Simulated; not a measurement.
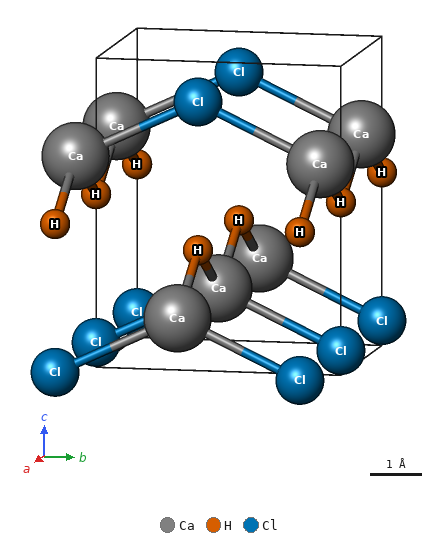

Fig. 1: The input geometry (ball-and-stick view of the cell of the calculation, repeated 2 × 1 × 1, seen slightly off an axis).

# Band-structure calculation, with input and output: CaHCl

CaHCl (Pmmn, 6 atoms in the cell), computed with DFT, r2SCAN+rVV10, plane waves, PAW, no spin polarisation.

The structure was built on a prototype by a generator; it need not be a known phase. The geometry comes from this level: r2scan-rvv10.

**The input**
```yaml
crystal:
  lattice:
    - [3.9033143282, 0.0, 0.0]
    - [0.0, 4.9614666917, 0.0]
    - [0.0, 0.0, 6.2020583604]
  atoms:
    - { symbol: Ca, position: [0.5, 0.0, 0.7317219118] }
    - { symbol: Ca, position: [0.0, 0.5, 0.2682780882] }
    - { symbol: H, position: [0.0, 0.0, 0.5600866346] }
    - { symbol: H, position: [0.5, 0.5, 0.4399133654] }
    - { symbol: Cl, position: [0.5, 0.5, 0.9196922819] }
    - { symbol: Cl, position: [0.0, 0.0, 0.0803077181] }
kpoints:
  mp_grid: { grid: [8, 6, 6] }
  band_path:
    path:
      - [0.0, 0.0, 0.0]
      - [0.5, 0.0, 0.0]
      - [0.5, 0.5, 0.0]
      - [0.0, 0.5, 0.0]
      - [0.0, 0.0, 0.5]
      - [0.5, 0.0, 0.5]
      - [0.5, 0.5, 0.5]
      - [0.0, 0.5, 0.5]
    npoints: 1
hamiltonian:
  xc: r2scan
  dispersion: rvv10
scf:
  occupations: { method: fermi_dirac, width: 0.03 }
  n_extra_bands: 5
output:
  forces: true
  stress: true
  eigenvalues: true
  write_density: true
  write_potential: true
  elf: true
  volumetric_format: npy
```

Hardware: 2 threads of Arm Neoverse V1, 24 GiB of memory available, shared host.

Run as:
```bash
dft run input.yaml --threads 2 --pin off --max-ram 2211MiB --backend cpu --events-out ev --progress --plain --runs-dir out
```

**What the program printed**
```
scf.n_extra_bands = 5 over 18 filled bands (N_el = 36.0): the run solves 23 bands
Engine: dft, aarch64-unknown-linux-gnu
Pseudopotentials: kind: paw
Pseudopotential: Ca, paw, valence charge 10, recommended cutoff 500 eV (meta_gga), Ca.paw
Pseudopotential: H, paw, valence charge 1, recommended cutoff 500 eV (meta_gga), H.paw
Pseudopotential: Cl, paw, valence charge 7, recommended cutoff 500 eV (meta_gga), Cl.paw
Functional definition: r2SCAN+rVV10
  parameter k0 = 0.174
  parameter k1 = 0.065
  parameter a1 = 4.9479
  exchange = r2scan_x(k0 = k0, k1 = k1, a1 = a1)
  correlation = r2scan_c + rvv10(11.95, 0.0093)
Crystal: 6 atoms, lattice volume = 120.110 Å³
Basis set: ecut = 500 eV, 3047 PW (Γ), exchange–correlation on 128×180×216 points (64 copies of the dense FFT grid, shifted against one another)
Bands: 23, of which v1, the nominal top of the filled ones, is band 18 counted from 1 (17 counted from 0)
Symmetry: 8 space group operations
Space group: Pmmn (ITA 59), of the structure as read, at distance tolerance 4.9e-5 Å
k-points: 80 of 288
Non-local potential: Ca, projectors of the file, l = 0: 3, l = 1: 2, l = 2: 2
Non-local potential: H, projectors of the file, l = 0: 2, l = 1: 1
Non-local potential: Cl, projectors of the file, l = 0: 2, l = 1: 2, l = 2: 2
PAW form: soft (Blöchl's): semilocal exchange-correlation on the pseudo side does not see the compensation charge
rVV10 density: all electrons in the spheres
PAW frozen core: Ca, regenerated for the run's functional (the file was generated under x = pbe(κ = 0.804, μ = 0.2195149727645171), c = pbe(β = 0.06672455060314922))
PAW frozen core: Cl, regenerated for the run's functional (the file was generated under x = pbe(κ = 0.804, μ = 0.2195149727645171), c = pbe(β = 0.06672455060314922))
PAW one-centre angular grid: Ca, 302 points (default); XC on 160 Gauss nodes
PAW one-centre angular grid: H, 302 points (default); XC on 160 Gauss nodes
PAW one-centre angular grid: Cl, 302 points (default); XC on 160 Gauss nodes
Initial density: superposition of atomic densities (neutral atoms: chi_scale 0, normalization atom), corrected by the library's trained network
Initial wavefunctions: pseudopotential atomic-orbital guess
Functional: x = r2scan, c = r2scan + rvv10(b = 11.95, C = 0.0093); τ floored in thin density (d = 2e-4 eV/Å³)
SCF iter   1: F=—  HF=-5848.938152 eV  |F-HF|=—  |Δ(HF+E_count)|=         —  Δρ=5.80e-3  dr2=3.95e-2  dr2_τ=1.11e-2  ethr=1.77e-3  ⟨swp⟩=9.5  Hψ=11553  notcnv=0
preconditioner: auto → Resta (q_TF=auto, 2.232 Å⁻¹)  ε∞=3.1  [insulator: Δε(μ)=3.957 eV  Ē_g=10.347 eV  σ=0.030 eV  W_gap=1.00  n_scr=20 (ndim 8)  ℏωp=15.2 eV  f_vac=0.031  D(μ)=0.00/eV (n_scr^D=0)  ε∞_Penn≈3.1]
SCF iter   2: F=—  HF=-5848.997928 eV  |F-HF|=—  |Δ(HF+E_count)|=   5.98e-2  Δρ=2.68e-3  dr2=9.23e-3  dr2_τ=2.38e-4  ethr=1.10e-4  ⟨swp⟩=3.1  Hψ=4362  notcnv=0  defer=80
SCF iter   3: F=—  HF=-5848.995822 eV  |F-HF|=—  |Δ(HF+E_count)|=   2.11e-3  Δρ=5.87e-4  dr2=3.56e-4  dr2_τ=6.68e-5  ethr=2.56e-5  ⟨swp⟩=2.2  Hψ=3385  notcnv=0  defer=80
SCF iter   4: F=—  HF=-5848.995966 eV  |F-HF|=—  |Δ(HF+E_count)|=   1.45e-4  Δρ=1.62e-4  dr2=3.46e-5  dr2_τ=4.94e-6  ethr=9.88e-7  ⟨swp⟩=2.3  Hψ=2571  notcnv=0  defer=80
SCF iter   5: F=—  HF=-5848.995976 eV  |F-HF|=—  |Δ(HF+E_count)|=   9.14e-6  Δρ=2.93e-5  dr2=1.19e-6  dr2_τ=1.24e-7  ethr=9.62e-8  ⟨swp⟩=2.8  Hψ=3333  notcnv=0  defer=80
SCF iter   6: F=-5848.995976 eV  HF=-5848.995976 eV  |F-HF|=3.16e-8  |Δ(HF+E_count)|=   8.07e-7  Δρ=6.86e-6  dr2=5.68e-8  dr2_τ=3.33e-9  ethr=2.78e-10  ⟨swp⟩=14.7  Hψ=14458  notcnv=0
SCF 1 converged in 6 iterations: F = -5848.995976 eV  dr2 = 5.68e-8
  greatest PAW one-centre occupation: 0.995 electrons in one spin orbital (limit 2), on the Ca atom at site 1 (counted from 0), in its partial waves of l = 0
```

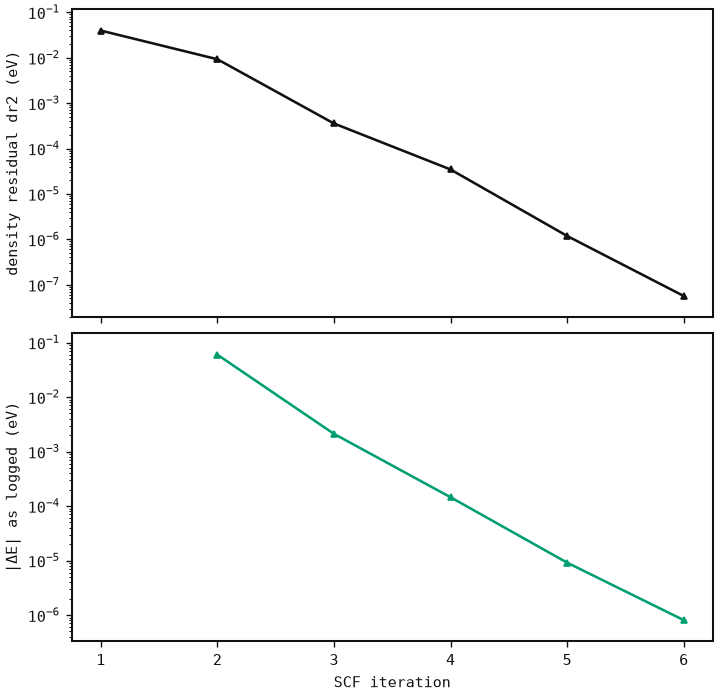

Fig. 2: Convergence of the self-consistent field: density residual dr2 and size of the energy change against the SCF iteration. The residual falls at every step.

```
NSCF: frozen V_eff on 8 k-points
SCF converged after 6 iterations
Free energy (F): -5848.995976 eV
Harris-Foulkes:  -5848.995976 eV  (|F-HF|=3.16e-8)
Internal energy: -5848.995976 eV  (E = F + TS)
E sigma→0 (E₀):  -5848.995976 eV
Fermi energy:    5.292588 eV
--- Per-component energies (eV) ---
  E_band       = -394.601058
  E_kinetic    = 904.907951
  E_local      = -2186.815312  (includes V_loc(G=0)·N_el)
  E_nonlocal   = 185.161004
  E_hartree    = 730.648997
  E_xc         = -498.706754
  E_vxc        = -683.339728  (∫ρ·V_xc dr)
  E_paw        = -3061.455036  (= ΣΔE_a)
  E_vpaw       = -114.161889  (= ΣTr[D̂ρ^β])
  E_aug_tail   = -0.000464  (compensation charges beyond the density's cutoff)
  E_vtau       = 38.345138  (kinetic-family band-sum trace: ∫τ·v_τ [+ j·A + Jᵃ·Aᵃ] dr)
  E_ewald      = -1922.022218
  E_core_change = -0.714144  (= ΣΔE_core)
  E_smearing   = -0.000000  (= −TS)
  E_closure    = 0.000000  (closes the sum)
  Σ components = -5848.995976   (vs F -5848.995976, Δ=0.00e0)
--- Forces (eV/Å), atoms counted from 1 ---
  atom   1  Ca     0.00000000     0.00000000    -0.00257131
  atom   2  Ca     0.00000000     0.00000000     0.00257131
  atom   3  H      0.00000000     0.00000000     0.00156166
  atom   4  H      0.00000000     0.00000000    -0.00156166
  atom   5  Cl     0.00000000     0.00000000     0.00006618
  atom   6  Cl     0.00000000     0.00000000    -0.00006618
  max |Σ_I F_I| component: 4.34e-19 eV/Å
--- Stress (GPa, compression-positive) ---
       -0.006643       0.000000       0.000000
        0.000000       0.005598       0.000000
        0.000000       0.000000       0.000577
  P = ⅓ Tr σ = -0.0002 GPa (-0.002 kbar)
--- Band table (eV; the first three rows and the last of 80) ---
  k-point 0: bands = ["-37.6143", "-37.6100", "-17.8339", "-17.8057", "-17.7785", "-17.7544", "-17.6383", "-17.6247", "-12.0164", "-11.2485", "-0.7567", "0.0797", "0.3030", "0.5095", "1.1444", "1.6958", "1.8916", "2.9385", "8.1324", "8.2242", "8.6944", "9.2675", "9.3355"]
  k-point 1: bands = ["-37.6140", "-37.6103", "-17.8299", "-17.8039", "-17.7803", "-17.7591", "-17.6374", "-17.6256", "-12.0130", "-11.2482", "-0.7576", "-0.2345", "0.3392", "0.5075", "1.4716", "1.6967", "1.8881", "3.0672", "8.1510", "8.2110", "8.5623", "9.3094", "9.3536"]
  k-point 2: bands = ["-37.6133", "-37.6110", "-17.8196", "-17.7990", "-17.7852", "-17.7708", "-17.6350", "-17.6280", "-12.0062", "-11.2478", "-0.7596", "-0.5605", "0.2423", "0.5035", "1.6985", "1.8811", "2.0600", "3.2831", "8.1426", "8.1852", "8.2332", "9.3965", "9.4217"]
  k-point 79: bands = ["-37.6063", "-37.6063", "-17.8232", "-17.8232", "-17.7643", "-17.7643", "-17.7358", "-17.7358", "-11.4620", "-11.4620", "-0.8864", "-0.8864", "0.3974", "0.3974", "1.4953", "1.4953", "2.7916", "2.7916", "7.2209", "7.2209", "9.4069", "9.4069", "9.6915"]
```

**File bands.tsv**
```
# k_distance	band_0	band_1	band_2	band_3	band_4	band_5	band_6	band_7	band_8	band_9	band_10	band_11	band_12	band_13	band_14	band_15	band_16	band_17	band_18	band_19	band_20	band_21	band_22
# fermi_ev = 5.292588
# lock_threshold_ev = 1e-6
# [0, 0, 0] at k_distance = 0.000000
# [0.5, 0, 0] at k_distance = 0.804853
# [0.5, 0.5, 0] at k_distance = 1.438051
# [0, 0.5, 0] at k_distance = 2.242904
# [0, 0, 0.5] at k_distance = 3.053782
# [0.5, 0, 0.5] at k_distance = 3.858634
# [0.5, 0.5, 0.5] at k_distance = 4.491833
# [0, 0.5, 0.5] at k_distance = 5.296685
# levels_relative_to = fermi_ev
# free_energy_ev = -5848.995976
# largest_residual_norms_ev = 2.142e-4 2.440e-4 2.812e-4 3.570e-4 2.603e-4 3.266e-4 2.783e-4 3.123e-4 5.533e-4 7.462e-4 2.240e-3 1.954e-3 1.368e-3 5.765e-4 1.840e-3 1.940e-3 8.935e-4 8.474e-4 1.101e-3 1.197e-3 1.174e-3 1.544e-3 1.792e-3
0.000000	-42.906910	-42.902567	-23.126529	-23.098281	-23.071046	-23.046992	-22.930902	-22.917280	-17.308993	-16.541055	-6.049264	-5.212849	-4.989624	-4.783133	-4.148144	-3.596787	-3.401036	-2.354068	2.839762	2.931630	3.401768	3.974907	4.042909
0.804853	-42.899216	-42.899216	-23.077195	-23.077195	-23.063826	-23.063826	-23.030398	-23.030398	-16.839319	-16.839319	-5.560299	-5.560299	-4.897829	-4.897829	-4.546608	-4.546608	-2.690503	-2.690503	2.790013	2.790013	4.425687	4.425687	4.797191
1.438051	-42.898882	-42.898882	-23.124245	-23.124245	-23.056532	-23.056532	-23.020128	-23.020128	-16.752705	-16.752705	-6.218190	-6.218190	-4.814246	-4.814246	-3.782967	-3.782967	-2.710017	-2.710017	2.416932	2.416932	4.110400	4.110400	4.524549
2.242904	-42.904393	-42.904393	-23.127465	-23.127465	-23.075904	-23.075904	-22.923522	-22.923522	-16.866463	-16.866463	-5.525296	-5.525296	-4.406589	-4.406589	-4.197903	-4.197903	-3.396408	-3.396408	2.648869	2.648869	3.715586	3.715586	3.894863
3.053782	-42.905206	-42.904270	-23.104511	-23.086074	-23.083265	-23.071783	-22.925052	-22.923088	-17.295383	-16.540207	-6.053107	-5.972362	-5.104099	-4.791091	-3.593233	-3.414968	-2.927980	-1.936634	2.743586	2.831415	2.880051	4.127781	4.226517
3.858634	-42.899212	-42.899212	-23.077173	-23.077173	-23.077078	-23.077078	-23.016800	-23.016800	-16.841786	-16.841786	-5.623606	-5.623606	-4.899714	-4.899714	-4.460381	-4.460381	-2.572171	-2.572171	2.756375	2.756375	3.557403	3.557403	4.850124
4.491833	-42.898880	-42.898880	-23.115819	-23.115819	-23.056841	-23.056841	-23.028414	-23.028414	-16.754545	-16.754545	-6.178995	-6.178995	-4.895212	-4.895212	-3.797261	-3.797261	-2.500993	-2.500993	1.928304	1.928304	4.114318	4.114318	4.398929
5.296685	-42.904380	-42.904380	-23.146662	-23.146662	-23.057127	-23.057127	-22.923492	-22.923492	-16.861211	-16.861211	-5.801735	-5.801735	-4.561302	-4.561302	-4.209743	-4.209743	-2.556440	-2.556440	2.391535	2.391535	3.653603	3.653603	4.513644
```

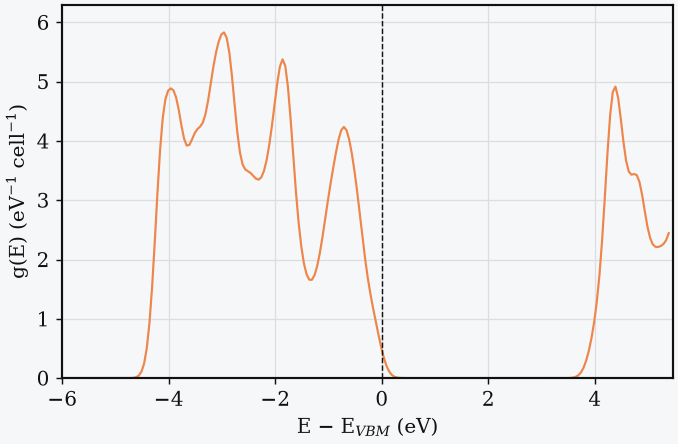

Fig. 3: Density of states (the curve is built from the levels of the k mesh with Gaussians 0.3 eV wide, which also blur the band edges), with energies from the valence-band top. There is a gap of 3.86 eV on the k-point mesh. Small ripples come from the finite k-point mesh.

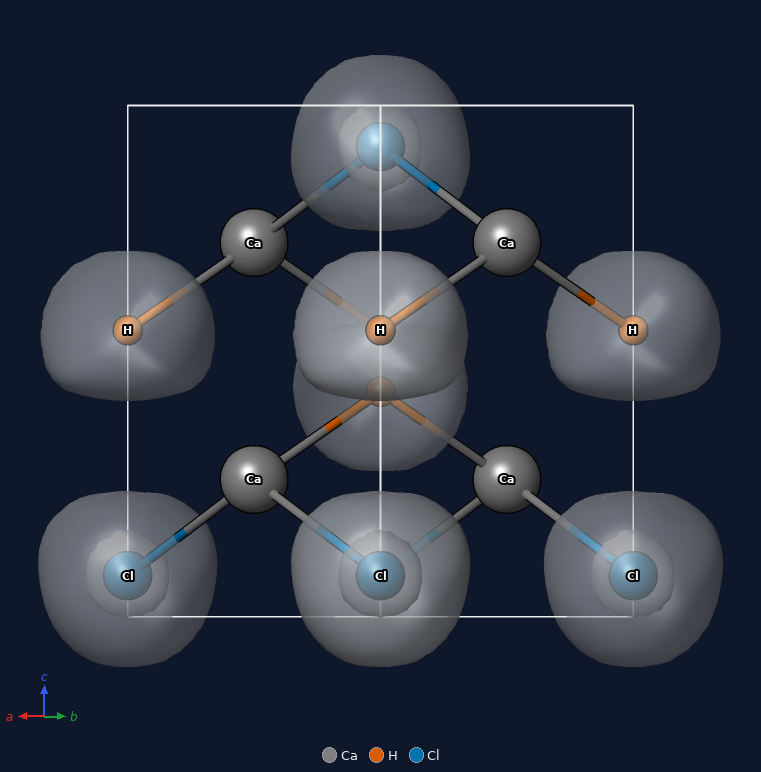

Fig. 4: Isosurface of the electron localisation function at 0.8 (grey), seen along [110]. Core shells and regions of very low density are left out. Sticks mark near contacts. The outline is the cell set on symmetry axes. Profiles from the grid: Ca–H (2.22 Å): the ELF climbs to about 1 towards the hydrogen, as it does in any bond to H. Ca–Cl (2.74 Å): the ELF is about 0.25 at the midpoint, as expected for two separate closed shells. In a PAW calculation such maps are meaningful between the atoms, not at the nuclei.

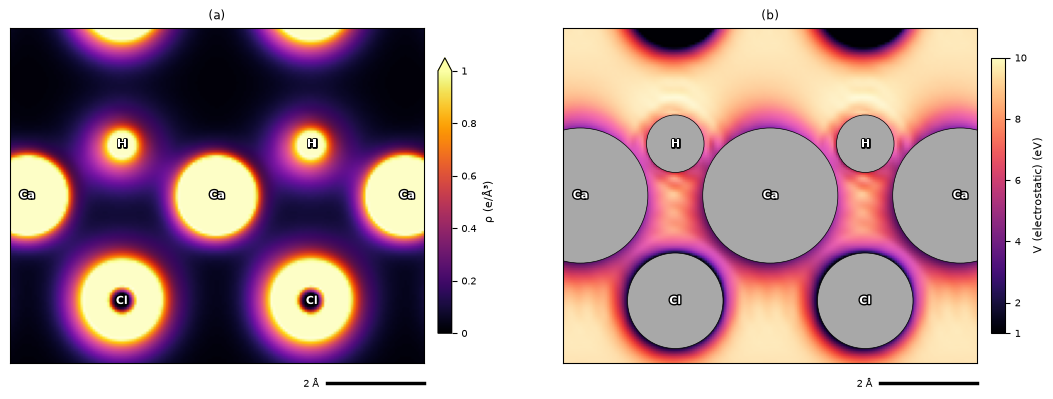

Fig. 5: (a) valence charge density (pseudo); (b) electrostatic potential energy of an electron on the (010) plane of the conventional cell. Grey discs, where drawn, cover atomic cores. The section cuts through Ca, H and Cl sites. Ca–H (2.22 Å): ρ at the midpoint is about 0.25 e/Å³, with its minimum of 0.21 e/Å³ about 1.3 Å from Ca. Ca–Cl (2.91 Å): ρ at the midpoint is about 0.15 e/Å³, with its minimum of 0.13 e/Å³ about 1.3 Å from Ca. Away from the nuclei the density in this plane falls to 0.009 e/Å³ at its lowest. Outside the cores the potential energy rises away from the atoms and is highest about 1.0 Å from the nearest atoms; outside the discs it spans about 9 eV, and its zero is arbitrary.

**Results in brief**

```json
{"quantity": "outcome", "value": "converged"}
{"quantity": "space group (tolerance 0.01 Å)", "value": "Pmmn (59)"}
{"quantity": "electrons treated", "value": "36"}
{"quantity": "free energy", "value": "−5848.9960 eV"}
{"quantity": "Fermi energy", "value": "5.293 eV"}
{"quantity": "gap on the k-point mesh", "value": "3.86 eV"}
{"quantity": "pressure", "value": "0.00 GPa"}
{"quantity": "largest force (length of the vector)", "value": "0.003 eV/Å"}
{"quantity": "wall time", "value": "34 s (CPU time 67 s)"}
{"quantity": "peak memory", "value": "0.83 GiB"}
```
